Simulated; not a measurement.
RbCl: single-point calculation

The run: single-point calculation of RbCl (2 atoms in the cell). Method and program: independent-particle optics of PBE bands, plane waves, PAW, no spin polarisation.

The structure was built on a prototype by a generator. The geometry comes from this level: r2SCAN. It belongs to a series of runs on one base structure; here: scissors to the HSE06 direct gap. Figures and captions count atoms from 1; the log counts them from 0 in places.

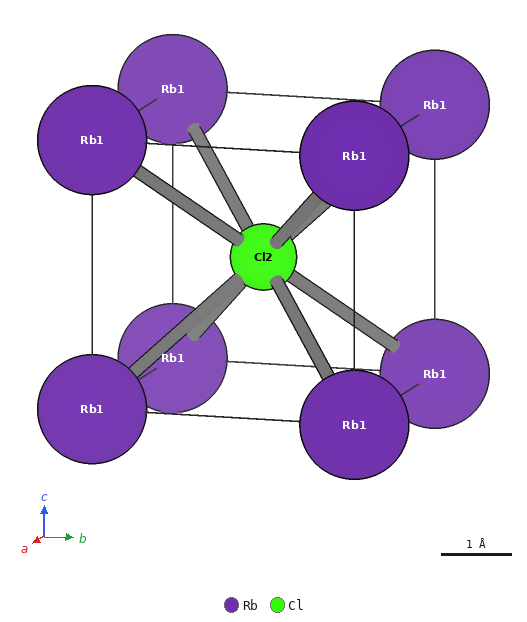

The structure (ball-and-stick view of the cell of the calculation, seen slightly off an axis; atoms are numbered from 1 in the order of the input). An atom can appear more than once, as a periodic image.

## Input
```yaml
crystal:
  lattice:
    - [3.9324528431, 0.0, 0.0]
    - [0.0, 3.9324528431, 0.0]
    - [0.0, 0.0, 3.9324528431]
  atoms:
    - { symbol: Rb, position: [0.0, 0.0, 0.0] }
    - { symbol: Cl, position: [0.5, 0.5, 0.5] }
kpoints:
  mp_grid: { grid: [6, 6, 6] }
hamiltonian:
  xc: pbe
scf:
  occupations: { method: fixed }
output:
  optics:
    e_range: [0, 20]
    de: 0.05
    sigma: 0.1
    bands: { spectra_wanted_up_to: 20 }
    scissors: 1.346
  write_density: true
  write_potential: true
  elf: true
  volumetric_format: npy
```

Launch command:
```bash
dft run input.yaml --threads 4 --pin off --max-ram 3686MiB --backend cpu --events-out ev --progress --plain --runs-dir out
```

## The program's output
```
Engine: dft, aarch64-unknown-linux-gnu
Pseudopotentials: kind: paw
Pseudopotential: Rb, paw, valence charge 9, recommended cutoff 420 eV (normal), Rb.paw
Pseudopotential: Cl, paw, valence charge 7, recommended cutoff 420 eV (normal), Cl.paw
Functional definition: PBE
  parameter kappa = 0.804
  parameter beta = 0.06672455060314922
  exchange = pbe_x(kappa = kappa, mu = beta*pi^2/3)
  correlation = pbe_c(beta = beta)
Crystal: 2 atoms, lattice volume = 60.812 Å³
Basis set: ecut = 420 eV, 1213 PW (Γ)
Bands: 12, of which v1, the nominal top of the filled ones, is band 8 counted from 1 (7 counted from 0)
Symmetry: 48 space group operations
Space group: Pm-3m (ITA 221), of the structure as read, at distance tolerance 3.9e-5 Å
k-points: 20 of 216
Non-local potential: Rb, projectors of the file, l = 0: 3, l = 1: 2, l = 2: 2
Non-local potential: Cl, projectors of the file, l = 0: 2, l = 1: 2, l = 2: 2
PAW form: soft (Blöchl's): semilocal exchange-correlation on the pseudo side does not see the compensation charge
PAW one-centre angular grid: Rb, 110 points (default); XC on 64 Gauss nodes
PAW one-centre angular grid: Cl, 110 points (default); XC on 64 Gauss nodes
Initial density: superposition of atomic densities (neutral atoms: chi_scale 0, normalization atom), corrected by the library's trained network
Initial wavefunctions: pseudopotential atomic-orbital guess
Functional: x = pbe(κ = 0.804, μ = 0.2195149727645171), c = pbe(β = 0.06672455060314922)
SCF iter   1: F=—  HF=-4350.632669 eV  |F-HF|=—  |Δ(HF+E_count)|=         —  Δρ=3.58e-4  dr2=9.46e-5  ethr=1.77e-3  ⟨swp⟩=6.5  Hψ=1394  notcnv=0  defer=31
preconditioner: auto → none  [insulator: Δε(μ)=4.979 eV  Ē_g=13.965 eV  n_scr=6 (ndim 8)  ℏωp=17.8 eV  f_vac=0.000  ε∞_Penn≈2.6]
SCF iter   2: F=—  HF=-4350.632977 eV  |F-HF|=—  |Δ(HF+E_count)|=   3.08e-4  Δρ=1.20e-4  dr2=5.31e-6  ethr=5.91e-7  ⟨swp⟩=3.5  Hψ=752  notcnv=0  defer=36
SCF iter   3: F=—  HF=-4350.632989 eV  |F-HF|=—  |Δ(HF+E_count)|=   1.24e-5  Δρ=6.04e-5  dr2=1.36e-6  ethr=3.32e-8  ⟨swp⟩=2.2  Hψ=373  notcnv=0  defer=33
SCF iter   4: F=—  HF=-4350.632997 eV  |F-HF|=—  |Δ(HF+E_count)|=   7.99e-6  Δρ=2.03e-5  dr2=1.88e-7  ethr=8.49e-9  ⟨swp⟩=2.0  Hψ=379  notcnv=0  defer=24
SCF iter   5: F=—  HF=-4350.632998 eV  |F-HF|=—  |Δ(HF+E_count)|=   8.11e-7  Δρ=3.97e-6  dr2=6.80e-9  ethr=1.17e-9  ⟨swp⟩=2.0  Hψ=381  notcnv=0  defer=25
SCF iter   6: F=—  HF=-4350.632998 eV  |F-HF|=—  |Δ(HF+E_count)|=   2.41e-8  Δρ=1.16e-6  dr2=3.43e-10  ethr=4.25e-11  ⟨swp⟩=2.0  Hψ=380  notcnv=0  defer=25
SCF iter   7: F=-4350.632998 eV  HF=-4350.632998 eV  |F-HF|=9.09e-13  |Δ(HF+E_count)|=  3.29e-10  Δρ=3.95e-8  dr2=4.30e-13  ethr=1.00e-12  ⟨swp⟩=5.6  Hψ=1377  notcnv=0
SCF 1 converged in 7 iterations: F = -4350.632998 eV  dr2 = 4.30e-13
  greatest PAW one-centre occupation: 0.973 electrons in one spin orbital (limit 2), on the Rb atom at site 0 (counted from 0), in its partial waves of l = 0
```

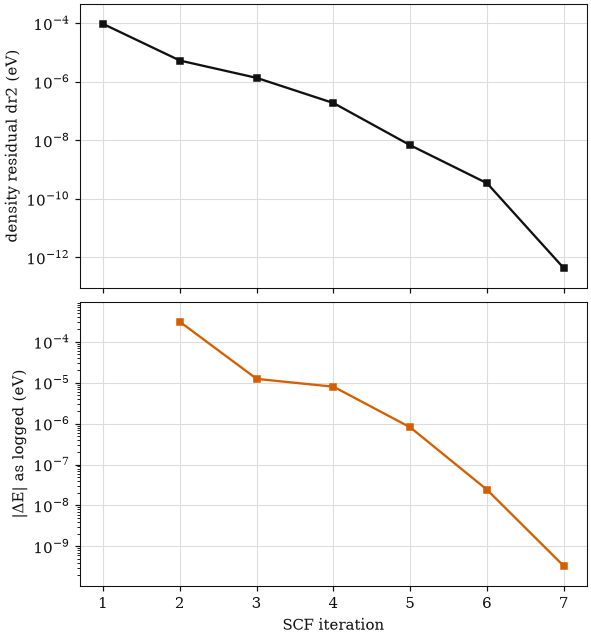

Convergence of the self-consistent field: density residual dr2 and size of the energy change against the SCF iteration. The residual falls at every step.

```
NSCF: frozen V_eff on 20 k-points
Optics k sum: 0 of 20 k-points
Optics k sum: 1 of 20 k-points
Optics k sum: 2 of 20 k-points
Optics k sum: 3 of 20 k-points
Optics k sum: 4 of 20 k-points
Optics k sum: 5 of 20 k-points
Optics k sum: 6 of 20 k-points
Optics k sum: 7 of 20 k-points
Optics k sum: 8 of 20 k-points
Optics k sum: 9 of 20 k-points
Optics k sum: 10 of 20 k-points
Optics k sum: 11 of 20 k-points
Optics k sum: 12 of 20 k-points
Optics k sum: 13 of 20 k-points
Optics k sum: 14 of 20 k-points
Optics k sum: 15 of 20 k-points
Optics k sum: 16 of 20 k-points
Optics k sum: 17 of 20 k-points
Optics k sum: 18 of 20 k-points
Optics k sum: 19 of 20 k-points
Optics k sum: 20 of 20 k-points
Optics k sum: 0 of 20 k-points
Optics k sum: 1 of 20 k-points
Optics k sum: 2 of 20 k-points
Optics k sum: 3 of 20 k-points
Optics k sum: 4 of 20 k-points
Optics k sum: 5 of 20 k-points
Optics k sum: 6 of 20 k-points
Optics k sum: 7 of 20 k-points
Optics k sum: 8 of 20 k-points
Optics k sum: 9 of 20 k-points
Optics k sum: 10 of 20 k-points
Optics k sum: 11 of 20 k-points
Optics k sum: 12 of 20 k-points
Optics k sum: 13 of 20 k-points
Optics k sum: 14 of 20 k-points
Optics k sum: 15 of 20 k-points
Optics k sum: 16 of 20 k-points
Optics k sum: 17 of 20 k-points
Optics k sum: 18 of 20 k-points
Optics k sum: 19 of 20 k-points
Optics k sum: 20 of 20 k-points
output.optics: what the bands over the 34 summed would add to eps1, eps2 and the energy-loss function is held between a lower and an upper bound (4 Lanczos steps). eps1, eps2 and their loss function (loss_summed_bands) are given on every row as the summed bands alone make them. Along an axis, on a row where the two bounds hold the loss function to about 1 % of the greater of itself and 0.5 % of |1/eps|, its cell (loss_completed) is given, with the completed eps1 and eps2 that it is formed of (a cell that is left empty reads nan in the table and null in the record). The two bounds hold it so along every axis on all 401 rows up to 20.000 eV. The run works to bound the rows up to 20.000 eV and no higher ones: a peak of the loss function over that energy may be left empty with no warning. To have the run work for it, set output.optics.bands.spectra_wanted_up_to to a higher energy. perfect_screening_sum, loss_f_sum_n_eff and, beside carriers, perfect_screening_limit are those of loss_summed_bands: over the bounded function the two sums would run over rows that are not all bounded, and lack what the bands left out lay past the top of the energy grid. Bounded is said of the bands left out alone, which are those that the basis at basis.ecutwfc holds: it says nothing of that cutoff, of the k-point mesh, of what the sum inside its cells errs by (eps2_relative_error), of the factors of all_electron_strengths, nor of how far the SCF is converged. The bands left out are taken at the k-points, and what their mean over the points' cells stands off that by is in neither bound: the run's estimate of it, which the test of a row counts in, is 0.01 % of |eps| at the most among the values given; where the mean stood off by over 0.5 % the points' spread read 0.1 to 3 times that
SCF converged after 7 iterations
Free energy (F): -4350.632998 eV
Harris-Foulkes:  -4350.632998 eV  (|F-HF|=9.09e-13)
Internal energy: -4350.632998 eV  (E = F + TS)
E sigma→0 (E₀):  -4350.632998 eV
Fermi energy:    2.642773 eV
--- Per-component energies (eV) ---
  E_band       = -86.758320
  E_kinetic    = 355.025499
  E_local      = -712.304487  (includes V_loc(G=0)·N_el)
  E_nonlocal   = 201.562114
  E_hartree    = 181.720281
  E_xc         = -239.002060
  E_vxc        = -260.617080  (∫ρ·V_xc dr)
  E_paw        = -3277.320630  (= ΣΔE_a)
  E_vpaw       = -33.865025  (= ΣTr[D̂ρ^β])
  E_aug_tail   = 0.000088  (compensation charges beyond the density's cutoff)
  E_ewald      = -860.313803
  E_smearing   = -0.000000  (= −TS)
  E_closure    = 0.000000  (closes the sum)
  Σ components = -4350.632998   (vs F -4350.632998, Δ=0.00e0)
--- Band table (eV; the first three rows and the last of 20) ---
  k-point 0: bands = ["-21.9033", "-9.7507", "-5.8162", "-5.8162", "-5.8162", "2.5511", "2.5511", "2.5511", "7.6254", "8.8805", "8.8805", "13.6068"]
  k-point 1: bands = ["-21.8943", "-9.7556", "-5.8766", "-5.7989", "-5.7989", "2.1180", "2.5248", "2.5248", "8.2755", "9.1023", "9.4782", "13.4451"]
  k-point 2: bands = ["-21.8762", "-9.7690", "-5.9826", "-5.7638", "-5.7638", "1.4212", "2.4698", "2.4698", "9.6771", "9.7098", "10.6898", "13.2986"]
  k-point 19: bands = ["-21.8032", "-9.4409", "-6.1405", "-6.1405", "-6.1405", "1.4241", "1.4241", "1.4241", "12.3124", "12.3124", "12.3124", "12.4050"]
```

## File rho_z.tsv
```
# z_ang	rho[e/angstrom^3]
# format = dft-planar-average/11
# lattice	3.932452843	0.000000000	0.000000000
# lattice	0.000000000	3.932452843	0.000000000
# lattice	0.000000000	0.000000000	3.932452843
# sites	2
# site	37	0.000000000	0.000000000	0.000000000
# site	17	1.966226422	1.966226422	1.966226422
0.000000	3.682763e-1
0.145646	3.647745e-1
0.291293	3.484962e-1
0.436939	3.111419e-1
0.582586	2.562539e-1
0.728232	2.004699e-1
0.873878	1.619633e-1
1.019525	1.509731e-1
1.165171	1.689632e-1
1.310818	2.108631e-1
1.456464	2.619147e-1
1.602110	3.003745e-1
1.747757	3.155031e-1
1.893403	3.160906e-1
2.039050	3.160906e-1
2.184696	3.155031e-1
2.330342	3.003745e-1
2.475989	2.619147e-1
2.621635	2.108631e-1
2.767282	1.689632e-1
2.912928	1.509731e-1
3.058574	1.619633e-1
3.204221	2.004699e-1
3.349867	2.562539e-1
3.495514	3.111419e-1
3.641160	3.484962e-1
3.786806	3.647745e-1
```

## File v_z.tsv
```
# z_ang	v_es[eV]	v_tot[eV]
# format = dft-planar-average/11
# xc	pbe
# density_cutoff_ev	1680
# datasets	Rb=:simpson_from_first_knot:soft	Cl=:simpson_from_first_knot:soft
# lattice	3.932452843	0.000000000	0.000000000
# lattice	0.000000000	3.932452843	0.000000000
# lattice	0.000000000	0.000000000	3.932452843
# sites	2
# site	37	0.000000000	0.000000000	0.000000000
# site	17	1.966226422	1.966226422	1.966226422
0.000000	-6.759052e0	-1.559731e1
0.145646	-5.998247e0	-1.468296e1
0.291293	-3.923923e0	-1.243041e1
0.436939	-1.101612e0	-9.473083e0
0.582586	1.719284e0	-6.377089e0
0.728232	3.928626e0	-3.958936e0
0.873878	5.299529e0	-2.397418e0
1.019525	5.956653e0	-1.713540e0
1.165171	5.964500e0	-1.776743e0
1.310818	5.266922e0	-2.726614e0
1.456464	4.165614e0	-4.076533e0
1.602110	3.074847e0	-5.500759e0
1.747757	2.242579e0	-6.482561e0
1.893403	1.792426e0	-7.167067e0
2.039050	1.792426e0	-7.167067e0
2.184696	2.242579e0	-6.482561e0
2.330342	3.074847e0	-5.500759e0
2.475989	4.165614e0	-4.076533e0
2.621635	5.266922e0	-2.726614e0
2.767282	5.964500e0	-1.776743e0
2.912928	5.956653e0	-1.713540e0
3.058574	5.299529e0	-2.397418e0
3.204221	3.928626e0	-3.958936e0
3.349867	1.719284e0	-6.377089e0
3.495514	-1.101612e0	-9.473083e0
3.641160	-3.923923e0	-1.243041e1
3.786806	-5.998247e0	-1.468296e1
```

## File optics_head.txt
```
# E[eV]	eps2_xx	eps2_yy	eps2_zz	eps2_xy	eps2_xz	eps2_yz	eps1_xx	eps1_yy	eps1_zz	eps1_xy	eps1_xz	eps1_yz	loss_summed_bands_xx	loss_summed_bands_yy	loss_summed_bands_zz	eps1_completed_xx	eps1_completed_yy	eps1_completed_zz	eps2_completed_xx	eps2_completed_yy	eps2_completed_zz	loss_completed_xx	loss_co
# format = dft-optics/6
# eps_inf(xx yy zz) = 2.684432 2.684432 2.684432
# eps_inf_bands = all
# eps_inf_summed_bands(xx yy zz) = 2.674929 2.674929 2.674929
# eps_inf_completed(xx yy zz) = 2.684432 2.684432 2.684432
# k_sum = mesh_cells
# eps2_relative_error = 0.0010
# eps_inf_relative_error = 0.0046
# f_sum_n_eff(xx yy zz) = 13.760064 13.760064 13.760064 of n_electrons = 16.000000
# f_sum_n_eff_momentum_only(xx yy zz) = 16.422723 16.422723 16.422723
# loss_f_sum_n_eff(xx yy zz) = 15.089427 15.089427 15.089427
# perfect_screening_sum(xx yy zz) = 0.626158 0.626158 0.626158
# perfect_screening_sum_on_rows(xx yy zz) = 0.626158 0.626158 0.626158
# the maxima of the summed bands' own loss function (the loss_summed_bands columns) are measured between the rows too: peak_sampling_summed_bands says what part of their heights the rows count for, and missed_extrema_summed_bands lists those of which they count for under four fifths, the half width
# peak_sampling_summed_bands_xx(least_part_sampled least_sampled_at_ev n_extrema n_missed) = 9.953672e-1 16.17776139231562 17 0
# peak_sampling_summed_bands_yy(least_part_sampled least_sampled_at_ev n_extrema n_missed) = 9.953672e-1 16.17776139231562 17 0
# peak_sampling_summed_bands_zz(least_part_sampled least_sampled_at_ev n_extrema n_missed) = 9.953672e-1 16.177761392315617 17 0
# peak_sampling_completed and missed_extrema_completed say the same of the loss function that is bounded in the bands left out (the loss_completed columns), of its maxima between two points that are bounded alone
# peak_sampling_completed_xx(least_part_sampled least_sampled_at_ev n_extrema n_missed) = 9.951878e-1 16.177327361329883 17 0
# peak_sampling_completed_yy(least_part_sampled least_sampled_at_ev n_extrema n_missed) = 9.951878e-1 16.177327361329883 17 0
# peak_sampling_completed_zz(least_part_sampled least_sampled_at_ev n_extrema n_missed) = 9.951878e-1 16.17732736132988 17 0
# n_bands = 34
# n_bands_set_by = photon_energy
# the loss_summed_bands columns' heights are not shown to be converged in n_bands (drawn for output.optics.bands)
# valid_up_to_ev = 29.418940
# least_direct_gap_ev = 5.074246e0 at k(fractional) = 0.000000 0.000000 0.000000, k_point = 0, channel = 0, bands = 7 8 (counted from 0)
# evaluated_top_ev = 58.750000
# all_electron_strengths = true
# band_completion = completed
# the eps1, eps2 and loss_summed_bands columns, and eps_inf_summed_bands or eps1_interband_at_0, are the summed bands' own on every row. eps_inf is eps_inf_completed where that is given along all three axes. loss_summed_bands is the loss function of that eps1 and eps2 (beside carriers the total's).
# response = whole
# tolerance = 0.01
# method = lanczos_chains
# lanczos_steps = 4
# chains_run = together
# ended_by = wanted_rows_settled
# boundable_up_to_ev = 29.418940
# wanted_up_to_ev = 20.000000
# the run works to bound the rows up to wanted_up_to_ev and no higher ones, so that a peak of the completed columns over that energy may read nan with no warning: a higher spectra_wanted_up_to under output.optics.bands (a deck at auto types it in the place of auto) has the run work for it too
# change_inside_cells = 0.0001 (estimated)
# the bands left out are taken at the k-points, and what their mean over the points' cells stands off that by is in neither bound: this much, as a part of |eps| at the most among the values given, which the test of a row counts in (under method = linear_solves it holds an estimate of how far a sum a
# bound_at_0(xx yy zz) = bounded bounded bounded
# rows_by_bound_xx(bounded bounds_too_wide limited_by_band_error limited_by_mesh_spread above_boundable_range not_finite) = 401 0 0 0 0 0
# rows_by_bound_yy(bounded bounds_too_wide limited_by_band_error limited_by_mesh_spread above_boundable_range not_finite) = 401 0 0 0 0 0
# rows_by_bound_zz(bounded bounds_too_wide limited_by_band_error limited_by_mesh_spread above_boundable_range not_finite) = 401 0 0 0 0 0
# bounded_ranges_ev_xx = 0.000000-20.000000
# bounded_ranges_ev_yy = 0.000000-20.000000
# bounded_ranges_ev_zz = 0.000000-20.000000
```

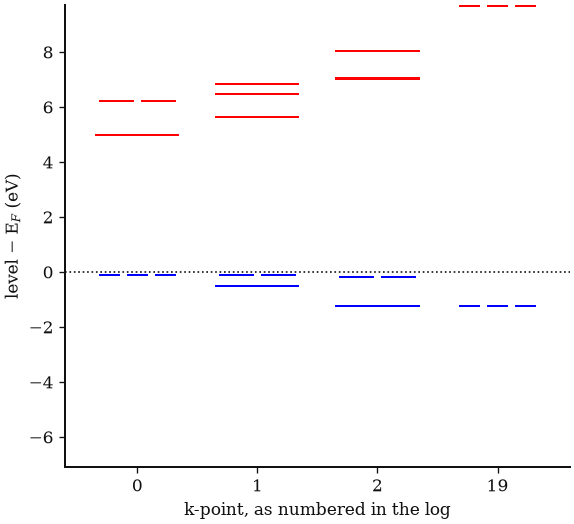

Kohn–Sham levels near the Fermi level (dotted) at the few k-points that the log prints; levels within 0.02 eV of each other stand side by side. Among these points the highest filled and lowest empty levels are 5.07 eV apart; the gap on the full mesh, 4.98 eV, has an edge at a point that isn't printed.

## Results in brief

```tsv
quantity	value
outcome	converged
space group (tolerance 0.01 Å)	Pm-3m (221)
electrons treated	16
free energy	−4350.6330 eV
Fermi energy	2.643 eV
gap on the k-point mesh	4.98 eV
hardware	4 threads of Arm Neoverse V2, 24 GiB of memory available, shared host
wall time	3.4 s (CPU time 12 s)
peak memory	0.51 GiB
```
